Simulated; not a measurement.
# In$_{2}$GaAs$_{3}$: what the fields show

```xyz
6
Lattice="4.1829 0.0000 0.0000 -2.0915 3.6225 0.0000 0.0000 0.0000 10.2911" Properties=species:S:1:pos:R:3 pbc="T T T"
In    0.0000    2.4150    0.0520
In    2.0915    1.2075    6.7853
Ga    0.0000    0.0000    3.4327
As    0.0000    2.4150    7.7325
As    2.0915    1.2075    4.1595
As    0.0000    0.0000    0.9929
```

Space group P3m1; a structure generated by program, which may or may not match a known phase; changed on purpose from its base cell (volume × 0.94, shape and atoms relaxed); computed pressure about 4 GPa in this cell.

The calculation used DFT PBE, scalar-relativistic, plane waves, PAW.

In a PAW calculation such maps are meaningful between the atoms, not at the nuclei.

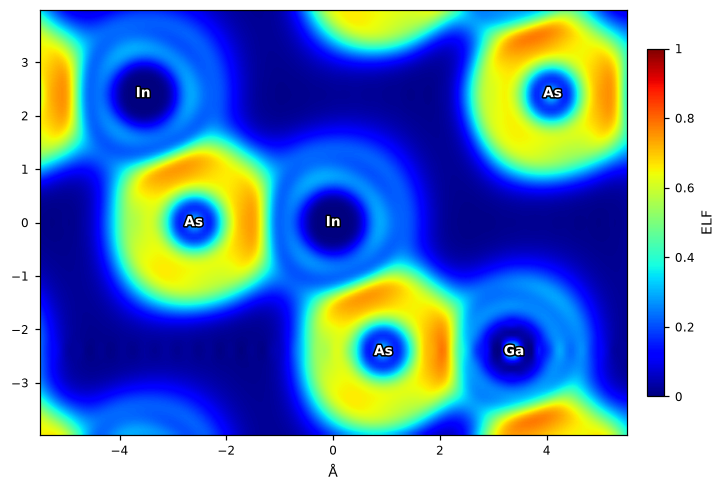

Figure 1. ELF on the (110) plane of the conventional cell.

**Describe what can be read from this map.**

The section cuts through In, Ga and As sites.
Ga–As (2.44 Å): the ELF peaks at about 0.80 between the atoms.
In–As (2.59 Å): the ELF peaks at about 0.75 between the atoms.

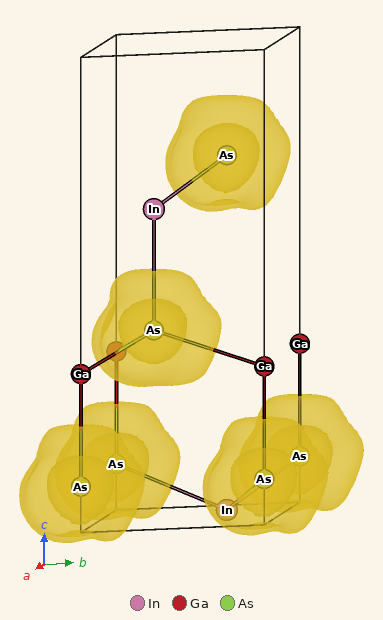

Figure 2. Isosurface of the electron localisation function at 0.6 (yellow), seen slightly off an axis. Only the valence region is drawn (cores and ρ < 0.01 e/Å³ removed). Sticks mark near contacts.

**Describe the localisation domains.**

The surface consists of two regions on As in which the atom's valence shell and bonds are merged and one region wrapped around As (its valence shell), counted in one cell of 6 atoms. Any copies at cell faces, edges or corners count once.

**Metal or insulator at this level of theory?**

It has no gap at the Fermi level in this calculation.

The PBE fixed-volume relaxation behind this (6 atoms in its input) took 78 s (wall time) on 4 threads of Arm Neoverse V1, with a peak memory of 0.79 GiB. The command was `dft run input.yaml --threads 4 --pin off --max-ram 8192MiB --backend cpu --events-out ev --progress --plain --runs-dir out`. The host was shared with other jobs. The program was a development build.
